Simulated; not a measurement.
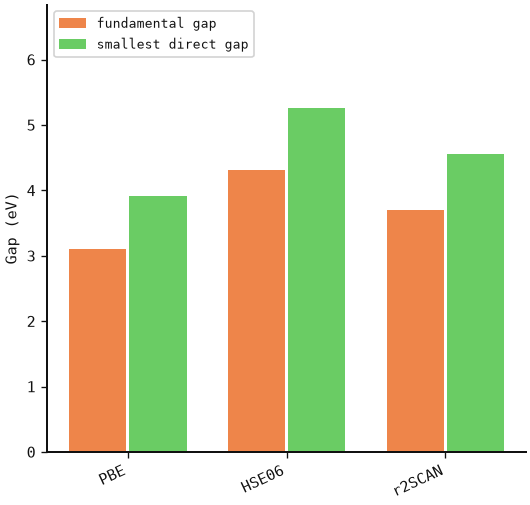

Gaps of AlN, space group I-4m2 (No. 119), 2 atoms in the cell, zincblende type, epitaxial (xy) strain +2.0%, at several levels of theory on one cell (plane waves and PAW; edges over the mesh and the special points).

Question: How does the gap depend on the level, and does its kind change?

Answer: In rising order: PBE 3.10 eV, r2SCAN 3.70 eV and HSE06 4.31 eV. It is indirect at every level.

Cost: 3 timed runs behind this (inputs of 2 atoms) took 1.1 to 57 s of wall time each, on 2 threads of AMD EPYC 7R13 (Zen 3), plus one NVIDIA H100 GPU for one of the runs. The hosts were shared, and the program was a development build.
